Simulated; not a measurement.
# Na₂F: geometry relaxation

System: Na₂F (R-3m, 3 atoms in the cell).
Method: DFT, PBE, plane waves, PAW, no spin polarisation.

The structure was built on a prototype by a generator; it need not be a known phase.

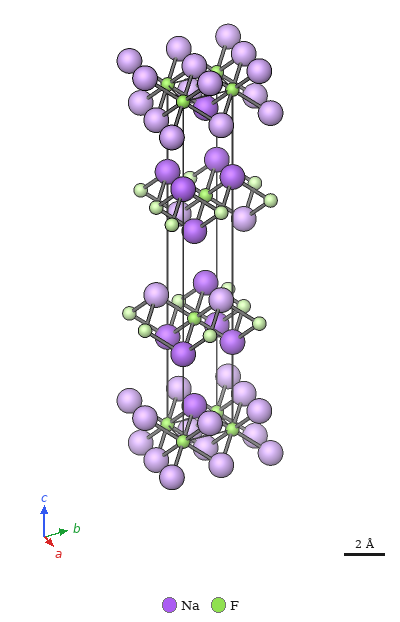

*The starting structure (ball-and-stick view of the cell 3 times as large as that of the calculation, set on its symmetry axes, seen slightly off an axis; neighbours outside the cell are drawn fainter).*

Near neighbours in the crystal (not all of them lie inside the picture): Na has 3 F at 2.40 Å; F has 6 Na at 2.40 Å.

Key numbers

- outcome: converged
- space group (tolerance 0.01 Å): R-3m (166)
- electrons treated: 25
- free energy: −3783.5807 eV
- Fermi energy: 4.028 eV
- gap on the k-point mesh: none (metallic)
- pressure: 0.03 GPa
- final volume: 60.72 Å³
- largest force (length of the vector) at the end: 0.006 eV/Å
- final cell: a = 6.269 Å, b = 6.269 Å, c = 6.269 Å, α = 31.79°, β = 31.79°, γ = 31.79°
- hardware: 1 thread of Intel Xeon (Sapphire Rapids), 192 GiB of memory available, shared host
- wall time: 57 s
- peak memory: 0.78 GiB

Settings noted for this run: scf.occupations.method set to fermi_dirac (from gaussian); scf.occupations.width set to 0.15 (from 0.1). The cell holds an odd number of electrons but the run has no spin polarisation.

The input
```yaml
crystal:
  lattice:
    - [1.7157283445, 0.9905762215, 5.9425748383]
    - [-1.7157283445, 0.9905762215, 5.9425748383]
    - [0.0, -1.9811524431, 5.9425748383]
  atoms:
    - { symbol: Na, position: [0.7428619028, 0.7428619028, 0.7428619028] }
    - { symbol: Na, position: [0.2571380972, 0.2571380972, 0.2571380972] }
    - { symbol: F, position: [0.0, 0.0, 0.0] }
basis:
  ecutwfc: 420
kpoints:
  mp_grid: { grid: [18, 18, 18] }
hamiltonian:
  xc: pbe
scf:
  occupations: { method: fermi_dirac, width: 0.15 }
output:
  forces: true
  eigenvalues: true
  stress: true
relax:
  adjacent_minimum: "off"
  f_tol: 0.01
  max_steps: 80
  cell: { stress_tol: 0.05 }
```

Launch command:
```bash
dft run input.yaml --threads 1 --pin off --max-ram 2560MiB --backend cpu --events-out ev --progress --plain --runs-dir out
```

Output
```
basis.fft_grid_basis auto: the FFT boxes are laid along the combinations [[1, 0, -1], [0, 1, -1], [0, 0, 1]] of the cell's own vectors, 3.431, 3.431 and 6.264 Å long. The dense box has 24×24×45 points. Along the cell's own vectors, as sized, it would have 45×45×45, 3.52 times as many. Of the 12 symmetry operations that the crystal satisfies within crystal.symmetry.tolerance (time reversal apart; of a slab, those that keep its plane) the dense box along the cell's own vectors carries 12, and the one as laid loses 8 of those. basis.fft_grid_basis: typed keeps the cell's own vectors: state it where this run's energies or levels are differenced outside the engine with another run's, or held beside a run that keeps those vectors.
Engine: dft, x86_64-unknown-linux-gnu
Pseudopotentials: kind: paw
Pseudopotential: Na, paw, valence charge 9, recommended cutoff 420 eV (normal), Na.paw
Pseudopotential: F, paw, valence charge 7, recommended cutoff 420 eV (normal), F.paw
Functional definition: PBE
  parameter kappa = 0.804
  parameter beta = 0.06672455060314922
  exchange = pbe_x(kappa = kappa, mu = beta*pi^2/3)
  correlation = pbe_c(beta = beta)
Crystal: 3 atoms, lattice volume = 60.599 Å³
Basis set: ecut = 420 eV, 1189 PW (Γ), FFT grids on a1−a3, a2−a3, a3, exchange–correlation on 48×48×90 points (8 copies of the dense FFT grid, shifted against one another)
Bands: 17, of which v1, the nominal top of the filled ones, is band 13 counted from 1 (12 counted from 0)
Symmetry: 12 space group operations
Space group: R-3m (ITA 166), of the structure as read, at distance tolerance 3.9e-5 Å
k-points: 580 of 5832
Non-local potential: Na, projectors of the file, l = 0: 3, l = 1: 2, l = 2: 1
Non-local potential: F, projectors of the file, l = 0: 2, l = 1: 2, l = 2: 1
PAW form: soft (Blöchl's): semilocal exchange-correlation on the pseudo side does not see the compensation charge
PAW one-centre angular grid: Na, 110 points (default); XC on 64 Gauss nodes
PAW one-centre angular grid: F, 110 points (default); XC on 64 Gauss nodes
Initial density: superposition of atomic densities (neutral atoms: chi_scale 0, normalization atom), corrected by the library's trained network
Initial wavefunctions: pseudopotential atomic-orbital guess
Functional: x = pbe(κ = 0.804, μ = 0.2195149727645171), c = pbe(β = 0.06672455060314922)
SCF iter   1: F=—  HF=-3783.580863 eV  |F-HF|=—  |Δ(HF+E_count)|=         —  Δρ=1.52e-3  dr2=9.90e-4  ethr=1.77e-3  ⟨swp⟩=5.0  Hψ=44953  notcnv=0
preconditioner: auto → LDOS  [metal: Δε(μ)=0.013 eV  Ē_g=10.458 eV  σ=0.150 eV  W_gap=0.02  n_scr=16 (ndim 8)  ℏωp=12.6 eV  f_vac=0.017  D(μ)=0.48/eV (n_scr^D=2)  β→1.0]
SCF iter   2: F=—  HF=-3783.580716 eV  |F-HF|=—  |Δ(HF+E_count)|=   1.47e-4  Δρ=1.34e-3  dr2=6.95e-4  ethr=3.96e-6  ⟨swp⟩=2.0  Hψ=21103  notcnv=0
SCF iter   3: F=—  HF=-3783.580586 eV  |F-HF|=—  |Δ(HF+E_count)|=   1.30e-4  Δρ=6.54e-4  dr2=1.66e-4  ethr=2.78e-6  ⟨swp⟩=2.0  Hψ=12491  notcnv=0
SCF iter   4: F=—  HF=-3783.580568 eV  |F-HF|=—  |Δ(HF+E_count)|=   1.78e-5  Δρ=1.87e-4  dr2=1.48e-5  ethr=6.63e-7  ⟨swp⟩=2.0  Hψ=11600  notcnv=0
SCF iter   5: F=—  HF=-3783.580641 eV  |F-HF|=—  |Δ(HF+E_count)|=   7.29e-5  Δρ=4.20e-5  dr2=1.02e-6  ethr=5.91e-8  ⟨swp⟩=2.0  Hψ=15355  notcnv=0
SCF iter   6: F=-3783.580641 eV  HF=-3783.580641 eV  |F-HF|=4.90e-9  |Δ(HF+E_count)|=   1.14e-7  Δρ=4.81e-6  dr2=1.36e-8  ethr=4.00e-10  ⟨swp⟩=3.0  Hψ=36625  notcnv=0
SCF 1 converged in 6 iterations: F = -3783.580641 eV  dr2 = 1.36e-8
  greatest PAW one-centre occupation: 0.999 electrons in one spin orbital (limit 2), on the Na atom at site 1 (counted from 0), in its partial waves of l = 0
relax step   1: F+E_penalty+E_count = -3783.58064115 eV  Δ(F+E_penalty+E_count) = +0.000e0 eV  max|allowed force component| = 4.886e-3 eV/Å  Δτ_max = 0.0000 Å  P = +0.069 GPa  Ω = 60.599 Å³  (6 SCF iters, dr2 threshold 1.00e-7 eV, accepted)
Crystal: 3 atoms, lattice volume = 60.720 Å³
Initial density: handed on by an earlier stage of this run
Initial wavefunctions: those handed on with the density
iter 1 solved again at ethr=2.55e-7 eV; its pass at ethr=3.10e-3 eV (dr2=6.38e-5 eV) is discarded
SCF iter   1: F=—  HF=-3783.580475 eV  |F-HF|=—  |Δ(HF+E_count)|=         —  Δρ=2.87e-4  dr2=6.61e-5  ethr=2.55e-7  ⟨swp⟩=1.7  Hψ=46212  notcnv=0
preconditioner: auto → LDOS  [metal: Δε(μ)=0.013 eV  Ē_g=10.430 eV  σ=0.150 eV  W_gap=0.02  n_scr=16 (ndim 8)  ℏωp=12.6 eV  f_vac=0.019  D(μ)=0.48/eV (n_scr^D=2)  β→1.0]
SCF iter   2: F=—  HF=-3783.580534 eV  |F-HF|=—  |Δ(HF+E_count)|=   5.89e-5  Δρ=3.29e-4  dr2=4.13e-5  ethr=2.55e-7  ⟨swp⟩=2.0  Hψ=16009  notcnv=0
SCF iter   3: F=—  HF=-3783.580524 eV  |F-HF|=—  |Δ(HF+E_count)|=   9.45e-6  Δρ=9.89e-5  dr2=3.71e-6  ethr=1.65e-7  ⟨swp⟩=2.0  Hψ=12217  notcnv=0
SCF iter   4: F=—  HF=-3783.580520 eV  |F-HF|=—  |Δ(HF+E_count)|=   3.85e-6  Δρ=1.21e-5  dr2=7.45e-8  ethr=1.49e-8  ⟨swp⟩=2.0  Hψ=11770  notcnv=0
SCF iter   5: F=-3783.580520 eV  HF=-3783.580520 eV  |F-HF|=1.63e-10  |Δ(HF+E_count)|=   5.38e-9  Δρ=2.90e-6  dr2=5.45e-9  ethr=4.77e-11  ⟨swp⟩=4.1  Hψ=33397  notcnv=0
SCF 2 converged in 5 iterations: F = -3783.580520 eV  dr2 = 5.45e-9
relax step   2: F+E_penalty+E_count = -3783.58052027 eV  Δ(F+E_penalty+E_count) = +1.209e-4 eV  max|allowed force component| = 6.096e-3 eV/Å  Δτ_max = 0.0011 Å  P = +0.030 GPa  Ω = 60.720 Å³  energy of the carried Pulay correction = -1.455e-4 eV  (5 SCF iters, dr2 threshold 1.19e-8 eV, accepted)
Initial wavefunctions: pseudopotential atomic-orbital guess (no wavefunctions were taken with the density)
iter 1 solved again at ethr=2.26e-8 eV; its pass at ethr=3.10e-3 eV (dr2=5.64e-6 eV) is discarded
SCF iter   1: F=—  HF=-3783.580429 eV  |F-HF|=—  |Δ(HF+E_count)|=         —  Δρ=1.16e-4  dr2=1.87e-7  ethr=2.26e-8  ⟨swp⟩=3.1  Hψ=72981  notcnv=0
preconditioner: auto → LDOS  [metal: Δε(μ)=0.013 eV  Ē_g=10.419 eV  σ=0.150 eV  W_gap=0.02  n_scr=16 (ndim 8)  ℏωp=12.6 eV  f_vac=0.019  D(μ)=0.48/eV (n_scr^D=2)  β→1.0]
SCF iter   2: F=—  HF=-3783.580664 eV  |F-HF|=—  |Δ(HF+E_count)|=   2.36e-4  Δρ=1.05e-5  dr2=3.68e-8  ethr=7.48e-10  ⟨swp⟩=2.0  Hψ=17398  notcnv=0
SCF iter   3: F=—  HF=-3783.580664 eV  |F-HF|=—  |Δ(HF+E_count)|=   6.20e-9  Δρ=9.66e-6  dr2=3.33e-8  ethr=1.47e-10  ⟨swp⟩=2.0  Hψ=15864  notcnv=0
SCF iter   4: F=—  HF=-3783.580664 eV  |F-HF|=—  |Δ(HF+E_count)|=  6.82e-11  Δρ=3.11e-6  dr2=3.39e-9  ethr=1.33e-10  ⟨swp⟩=2.0  Hψ=11599  notcnv=0
SCF iter   5: F=—  HF=-3783.580664 eV  |F-HF|=—  |Δ(HF+E_count)|=  2.31e-10  Δρ=6.78e-7  dr2=1.67e-10  ethr=1.36e-11  ⟨swp⟩=2.0  Hψ=11776  notcnv=0
SCF iter   6: F=-3783.580664 eV  HF=-3783.580664 eV  |F-HF|=3.18e-12  |Δ(HF+E_count)|=  1.59e-11  Δρ=6.64e-8  dr2=1.60e-12  ethr=1.00e-12  ⟨swp⟩=5.2  Hψ=36769  notcnv=0
SCF 3 converged in 6 iterations: F = -3783.580664 eV  dr2 = 1.60e-12
relax step   3: F+E_penalty+E_count = -3783.58066414 eV  Δ(F+E_penalty+E_count) = -1.439e-4 eV  max|allowed force component| = 6.111e-3 eV/Å  Δτ_max = 0.0000 Å  P = +0.035 GPa  Ω = 60.720 Å³  stress off target by 3.68e-2 GPa  SCF on the basis re-selected at this cell (its energy is not comparable with the rows above)  (6 SCF iters)
```

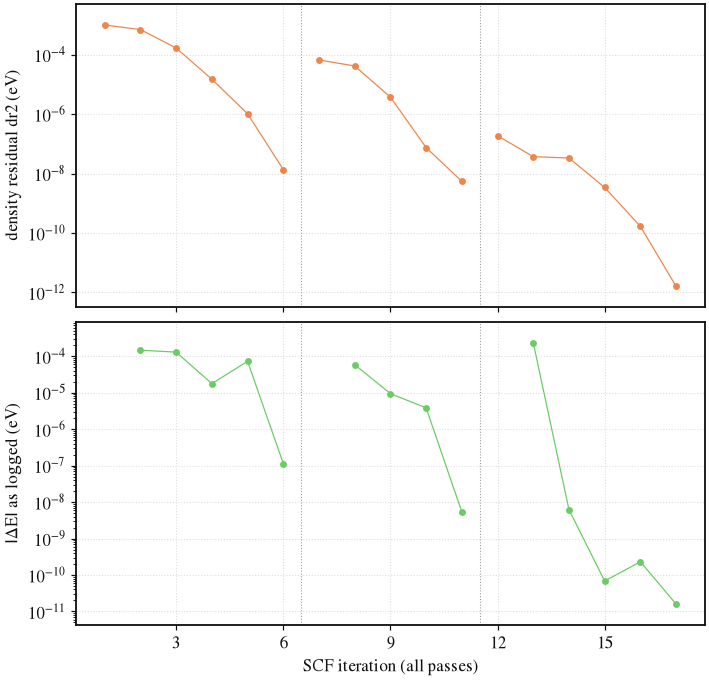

*Convergence of the self-consistent field: density residual dr2 and size of the energy change against the SCF iteration. The dotted lines part the SCF passes of the relaxation: geometry steps, rejected trials and re-solves on a re-selected basis.*

The passes take 6, 5 and 6 iterations.

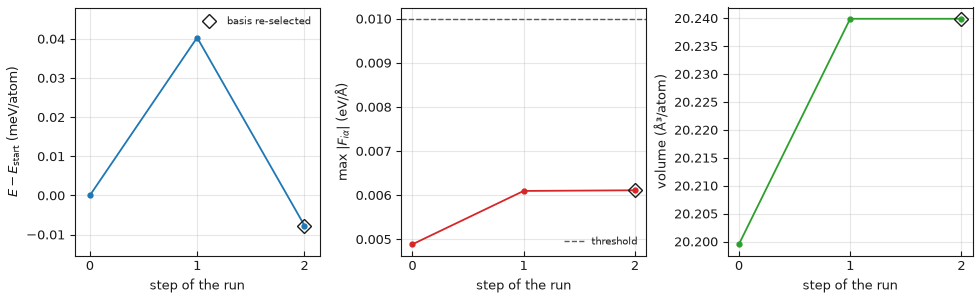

*Progress of the relaxation, step by step (the first geometry is step 0 here and step 1 in the log).*

The energy rises by next to nothing (0.0 meV per atom) in 1 geometry step. The largest force component goes from 0.0049 to 0.0061 eV/Å. The pressure goes from 0.07 to 0.03 GPa. No atom moves by more than 0.005 Å relative to the cell. A last SCF at the same geometry on a re-selected plane-wave basis shifts the energy by next to nothing (0.0 meV per atom).

```
basis re-selected at this cell: Δ(F+E_penalty+E_count) = -1.439e-4 eV, ΔP = +0.005 GPa vs the last step (what re-selecting the basis moved, of the pressure what is left beyond the Pulay correction that the steps carried, after the strain that the cell walked since its last selection, with what the two solves' SCF thresholds leave and, on support functions, any second-order correction that the steps lacked; it is no measure of the basis error at this ecutwfc). This SCF's stress stands 3.68e-2 GPa from its target on what of the cell is left free (relax.cell.stress_tol is 5.00e-2 GPa) and its largest allowed force component is 6.11e-3 eV/Å (relax.f_tol is 1.00e-2 eV/Å): within both
SCF converged after 6 iterations
Free energy (F): -3783.580664 eV
Harris-Foulkes:  -3783.580664 eV  (|F-HF|=3.18e-12)
Internal energy: -3783.544379 eV  (E = F + TS)
E sigma→0 (E₀):  -3783.562522 eV
Entropy (-TS):   -0.036285 eV (-12.095 meV/atom)
Fermi energy:    4.028065 eV
--- Per-component energies (eV) ---
  E_band       = -499.251347
  E_kinetic    = 448.679512
  E_local      = -3532.628596  (includes V_loc(G=0)·N_el)
  E_nonlocal   = 303.578231
  E_hartree    = 1314.921090
  E_xc         = -158.437456
  E_vxc        = -203.298645  (∫ρ·V_xc dr)
  E_paw        = -726.600476  (= ΣΔE_a)
  E_vpaw       = -145.426104  (= ΣTr[D̂ρ^β])
  E_aug_tail   = 0.002107  (compensation charges beyond the density's cutoff)
  E_ewald      = -1433.058791
  E_smearing   = -0.036285  (= −TS)
  E_closure    = 0.000000  (closes the sum)
  Σ components = -3783.580664   (vs F -3783.580664, Δ=0.00e0)
--- Forces (eV/Å), atoms counted from 1 ---
  atom   1  Na    -0.00000000    -0.00000000     0.00611146
  atom   2  Na     0.00000000     0.00000000    -0.00611146
  atom   3  F     -0.00000000    -0.00000000    -0.00000000
  max |Σ_I F_I| component: 1.16e-18 eV/Å
--- Stress (GPa, compression-positive) ---
        0.036842       0.000000      -0.000000
        0.000000       0.036842       0.000000
       -0.000000       0.000000       0.030990
  P = ⅓ Tr σ = 0.0349 GPa (0.349 kbar)
--- Band table (eV; the first three rows and the last of 580) ---
  k-point 0: bands = ["-49.0763", "-49.0712", "-21.2616", "-20.9755", "-20.9755", "-20.9684", "-20.9684", "-20.9517", "-20.2649", "-2.3870", "-1.7496", "-1.7496", "1.4070", "6.6292", "6.7987", "15.2746", "16.4184"]
  k-point 1: bands = ["-49.0762", "-49.0711", "-21.2605", "-20.9777", "-20.9761", "-20.9710", "-20.9688", "-20.9518", "-20.2620", "-2.3780", "-1.7871", "-1.7548", "1.4735", "6.5940", "6.9393", "15.2785", "15.7719"]
  k-point 2: bands = ["-49.0757", "-49.0708", "-21.2576", "-20.9843", "-20.9778", "-20.9775", "-20.9698", "-20.9523", "-20.2539", "-2.3522", "-1.8897", "-1.7700", "1.6669", "6.6068", "7.2384", "14.3615", "14.8797"]
  k-point 579: bands = ["-49.0756", "-49.0719", "-21.2507", "-20.9740", "-20.9740", "-20.9699", "-20.9699", "-20.9692", "-20.2581", "-2.4798", "-1.7495", "-1.7495", "2.2131", "4.0760", "10.4172", "11.5457", "15.8637"]
--- Relaxed structure (2 steps of the walk, 2 accepted, 1 SCFs on fresh bases) ---
  F+E_penalty+E_count = -3783.58066414 eV   max|allowed force component| = 6.111e-3 eV/Å   (the final SCF, on the basis selected at the relaxed cell)
  cell:  # Å, volume = 60.7197 Å³
    - [1.7167502369953909, 0.9911662114439627, 5.947369843197458]
    - [-1.7167502369953909, 0.9911662114439627, 5.947369843197458]
    - [-6.677478241584473e-35, -1.9823324229379649, 5.947369843189119]
  atoms:
    - { symbol: Na, position: [0.7427979991544933, 0.7427979991544933, 0.7427979991544935] }
    - { symbol: Na, position: [0.25720200084550665, 0.25720200084550665, 0.25720200084550665] }
    - { symbol: F, position: [-8.10873477127822e-21, -8.108734771278223e-21, -8.10873477094085e-21] }
```

Trajectory as extended XYZ (Å, eV, eV/Å), 3 frames, from step=1 to step=3
```
3
Lattice="1.7157 0.9906 5.9426 -1.7157 0.9906 5.9426 0.0000 -1.9812 5.9426" Properties=species:S:1:pos:R:3:forces:R:3 step=1 energy=-3783.58064 pressure_GPa=0.07
Na    0.0000    0.0000   13.2435    0.0000   0.0000   0.0049
Na    0.0000    0.0000    4.5842    0.0000   0.0000  -0.0049
F     0.0000    0.0000    0.0000    0.0000   0.0000   0.0000
3
Lattice="1.7167 0.9912 5.9474 -1.7167 0.9912 5.9474 0.0000 -1.9823 5.9474" Properties=species:S:1:pos:R:3:forces:R:3 step=2 energy=-3783.58052 pressure_GPa=0.03
Na    0.0000    0.0000   13.2531    0.0000   0.0000   0.0061
Na    0.0000    0.0000    4.5890    0.0000   0.0000  -0.0061
F     0.0000    0.0000    0.0000    0.0000   0.0000   0.0000
3
Lattice="1.7167 0.9912 5.9474 -1.7167 0.9912 5.9474 0.0000 -1.9823 5.9474" Properties=species:S:1:pos:R:3:forces:R:3 step=3 energy=-3783.58066 pressure_GPa=0.03
Na    0.0000    0.0000   13.2531    0.0000   0.0000   0.0061
Na    0.0000    0.0000    4.5890    0.0000   0.0000  -0.0061
F     0.0000    0.0000    0.0000    0.0000   0.0000   0.0000
```
